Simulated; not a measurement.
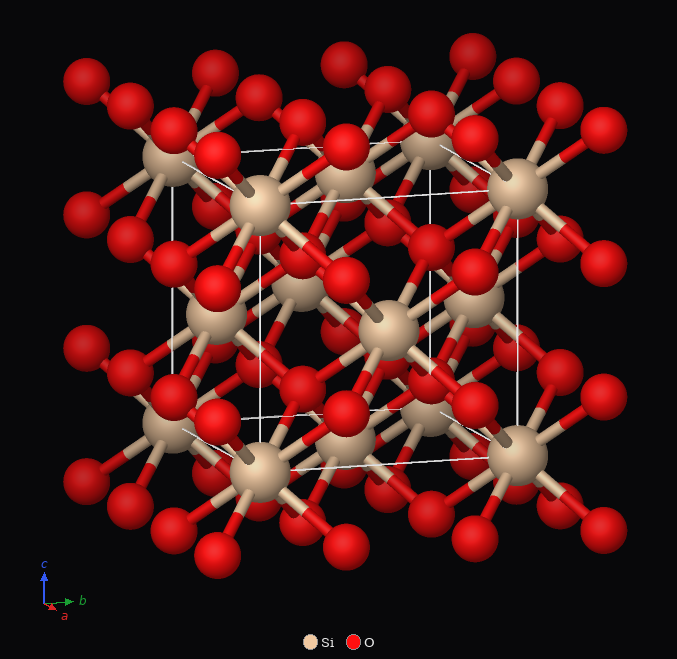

Structure drawing (ball-and-stick), viewed slightly off an axis. The frame is the conventional unit cell; atoms at its boundary are shown with their periodic copies. A few atoms beyond the faces are included.

SiO2, space group Fm-3m (No. 225), a = 4.53 Å, b = 4.53 Å, c = 4.53 Å, α = 90.00°, β = 90.00°, γ = 90.00°.

Setup: unnamed code, DFT, r2SCAN, plane waves, PAW; plane-wave cutoff 500 eV, k-points about 0.24 Å⁻¹ apart, no spin polarisation.

Is the electronic structure metallic or gapped?

A semiconductor at this level, with a gap of 2.71 eV, direct.

What is the computed pressure?

The computed pressure is 0.0 GPa, close to zero.

Source of the structure: a structure type filled with these elements by a generator (whether the compound takes this form wasn't checked). Earlier steps of the study may have refined or changed the cell and positions. It was run through an electronic-structure code as a DFT input.

Timing: the r2SCAN single point behind this (3 atoms in its input) took 2.8 s of wall time on 2 threads (processor not recorded). The program was a development build.
